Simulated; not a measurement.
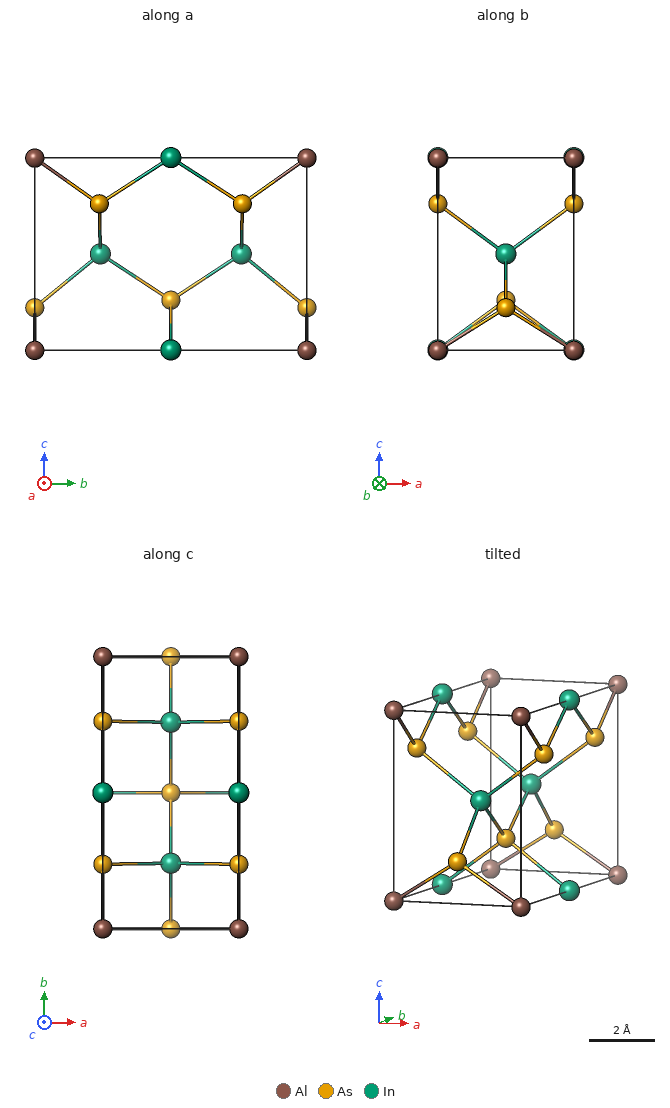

Crystal structure, ball-and-stick style, seen along the a axis, along the b axis, along the c axis and slightly off an axis. One conventional unit cell is outlined, and atoms on its boundary appear in each equivalent place.

Lattice parameters: a = 4.2391 Å, b = 8.4820 Å, c = 5.9931 Å, α = 90.000°, β = 90.000°, γ = 90.000°.

**Put the structure into a CIF with its space group and independent sites, with free fractional coordinates to two decimals.**

```cif
data_structure
_symmetry_space_group_name_H-M 'P m m 2'
_symmetry_Int_Tables_number 25
_cell_length_a 4.2391
_cell_length_b 8.4820
_cell_length_c 5.9931
_cell_angle_alpha 90.000
_cell_angle_beta 90.000
_cell_angle_gamma 90.000
_cell_volume 215.49
loop_
_atom_site_label
_atom_site_type_symbol
_atom_site_symmetry_multiplicity
_atom_site_Wyckoff_symbol
_atom_site_fract_x
_atom_site_fract_y
_atom_site_fract_z
_atom_site_occupancy
Al1 Al 1 a 0.00 0.00 0.00 1
As1 As 1 c 0.50 0.00 0.22 1
In1 In 2 h 0.50 0.24 0.50 1
As2 As 2 g 0.00 0.24 0.76 1
In2 In 1 b 0.00 0.50 0.00 1
As3 As 1 d 0.50 0.50 0.26 1
```

The initial geometry was a structure type filled with these elements by a generator (whether the compound takes this form wasn't checked). The final geometry of a relaxation with the program, DFT, r2SCAN, plane waves, PAW is shown.

Cost: the r2SCAN relaxation behind this (8 atoms in its input) took 77 s of wall time on 4 threads of Arm Neoverse V2, with a peak memory of 1.2 GiB. Launch command: `dft run input.yaml --threads 4 --pin off --max-ram 6451MiB --backend cpu --events-out ev --progress --plain --runs-dir out`. The host was shared, so the time is rough. The program was a development build.
